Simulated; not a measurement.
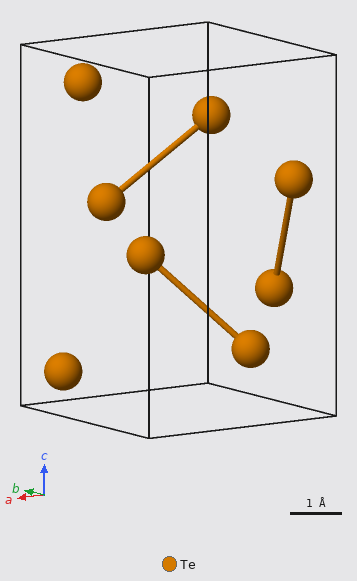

Normal modes of a crystal of Te (a generated structure), space group P4₁22 (No. 91), at the zone centre. Style: ball-and-stick. Shown: the cell of the calculation, from a free direction.

Computed with DFT PBE, scalar-relativistic, plane waves, PAW.

The input:
```yaml
crystal:
  lattice:
    - [3.2021660466, -3.2022276782, 0.0]
    - [3.2021660466, 3.2022276782, 0.0]
    - [0.0, 0.0, 7.3090725729]
  atoms:
    - { symbol: Te, position: [0.332390541, 5.393e-06, 0.3750040013] }
    - { symbol: Te, position: [0.999994607, 0.667609459, 0.1249959987] }
    - { symbol: Te, position: [0.667609459, 0.999994607, 0.8750040013] }
    - { symbol: Te, position: [5.393e-06, 0.332390541, 0.6249959987] }
basis:
  ecutwfc: 420
kpoints:
  mp_grid: { grid: [8, 8, 6] }
hamiltonian:
  xc: pbe
scf:
  occupations: { method: gaussian, width: 0.01 }
output:
  eigenvalues: true
phonons:
  method: dfpt
  eigenvectors: true
  qmesh: [2, 2, 1]
  temperatures: { t_max: 1000, t_step: 100 }
  qpath:
    path:
      - [[0.0, 0.0, 0.0], [0.0, 0.5, 0.0], [0.5, 0.49999038, 0.0], [0.0, 0.0, 0.0], [0.0, 0.0, 0.5], [0.0, 0.5, 0.5], [0.5, 0.49999038, 0.5], [0.0, 0.0, 0.5]]
      - [[0.0, 0.5, 0.0], [0.0, 0.5, 0.5]]
      - [[0.5, 0.49999038, 0.0], [0.5, 0.49999038, 0.5]]
    npoints: 8
```

Run as
```bash
dft run input.yaml --threads 1 --pin off --max-ram 2560MiB --backend cpu --events-out ev --progress --plain --runs-dir out
```

Frequencies are those without the non-analytic (LO–TO) term.

List the optical modes.

Answer. The calculation's cell holds 4 atoms, so there are 9 optical modes, in 7 levels. The optical modes span A₂ + 2B₂ + 2E + B₁ + A₁. One level is unstable (imaginary frequency).

```json
{"level": "1", "symmetry": "A₂", "frequency (cm⁻¹)": "48i", "activity": "infrared-active"}
{"level": "2", "symmetry": "B₂", "frequency (cm⁻¹)": "53", "activity": "Raman-active"}
{"level": "3", "symmetry": "E", "frequency (cm⁻¹)": "55", "activity": "infrared- and Raman-active"}
{"level": "4", "symmetry": "B₁", "frequency (cm⁻¹)": "56", "activity": "Raman-active"}
{"level": "5", "symmetry": "A₁", "frequency (cm⁻¹)": "123", "activity": "Raman-active"}
{"level": "6", "symmetry": "B₂", "frequency (cm⁻¹)": "136", "activity": "Raman-active"}
{"level": "7", "symmetry": "E", "frequency (cm⁻¹)": "159", "activity": "infrared- and Raman-active"}
```

The displacement patterns (one member of each degenerate set), 6 of the levels:

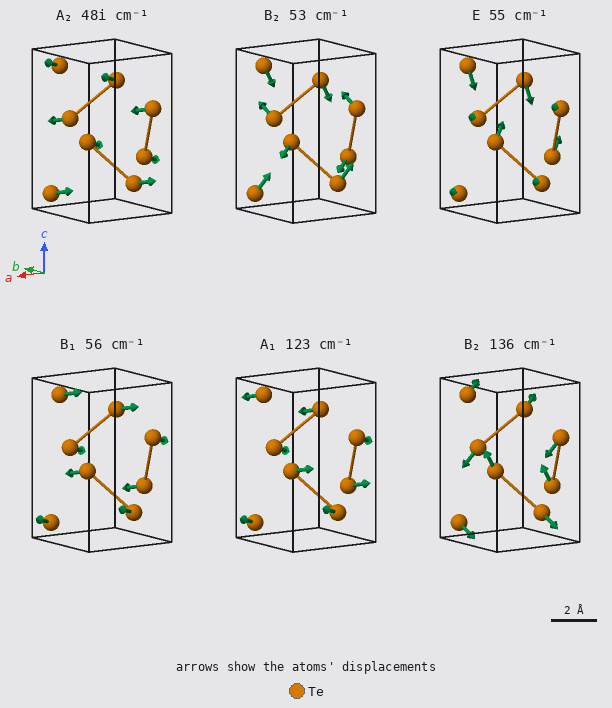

The PBE phonon run behind this took 51 min of wall time on one thread of Arm Neoverse V1, with a peak memory of 2 GiB. The host was shared, so the time is rough. The program was a development build.
